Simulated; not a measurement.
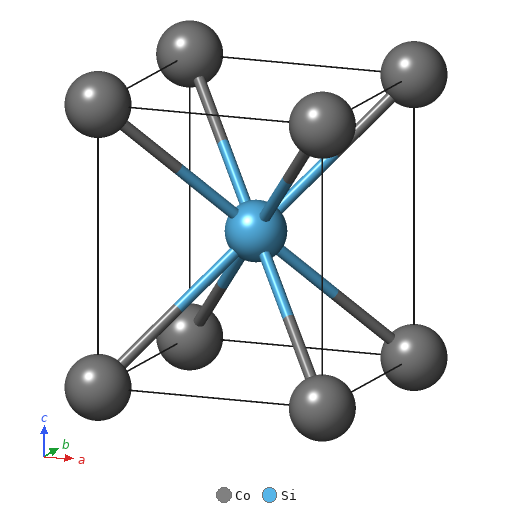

System: CoSi, space group P4/mmm (No. 123) (cell built by us, not taken from a database). The picture shows the cell.

The given structure:
```xyz
2
Lattice="2.6168 0.0000 0.0000 0.0000 2.6168 0.0000 0.0000 0.0000 3.1358" Properties=species:S:1:pos:R:3 pbc="T T T"
Co    0.0000    0.0000    0.0000
Si    1.3084    1.3084    1.5679
```

Input of one of the runs behind the figure:
```
crystal:
  lattice:
    - [2.6168231338, 0.0, 0.0]
    - [0.0, 2.6168231338, 0.0]
    - [0.0, 0.0, 3.135823722]
  atoms:
    - { symbol: Co, position: [0.0, 0.0, 0.0], spin: 3.5 }
    - { symbol: Si, position: [0.5, 0.5, 0.5] }
basis:
  ecutwfc: 500
kpoints:
  mp_grid: { grid: [16, 16, 14] }
hamiltonian:
  xc: r2scan
scf:
  occupations: { method: gaussian, width: 0.1 }
  lower_state_search: "off"
output:
  forces: true
  stress: true
  eigenvalues: true
  populations: true
magnetization:
  spin_polarized: true
```

Run as:
```bash
dft run input.yaml --threads 1 --pin off --max-ram 2560MiB --backend cpu --events-out ev --progress --plain --runs-dir out
```

How it was computed, with an electronic-structure code: several magnetic starts of one crystal ranked at fixed atoms, signs over the magnetic atoms (u up, d down); plane-wave DFT of a periodic cell. Level: r2SCAN.

cell charge 0 e; exact exchange fraction 0; dispersion correction none; potentials PAW default; wave cutoff 500 eV; k mesh 16x16x14; k shift none; occupation rule Gaussian; occupation width 0.1 eV.

What does the calculation give for the energy above the lowest of each magnetic start? The cases: non-magnetic; parallel large.

Among these starts the lowest is parallel large; non-magnetic is 16.6 meV/atom higher.

| magnetic start | energy above the lowest (meV/atom) | largest site moment (μB) | final order |
| --- | --- | --- | --- |
| non-magnetic | 16.6 | 0.000 | non-magnetic |
| parallel large | 0.0 | 0.513 | ferromagnetic |

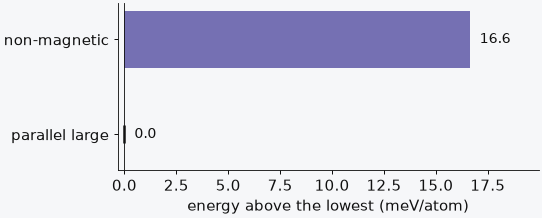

Keep in mind: not tested for a lower state; the state may not be the lowest.

Time and hardware: of two timed runs behind this (r2SCAN single point; inputs of 2 atoms), the shorter took 16 s of wall time and the longer 78 s, on one thread of Arm Neoverse V1. The hosts were shared, and the program was a development build.
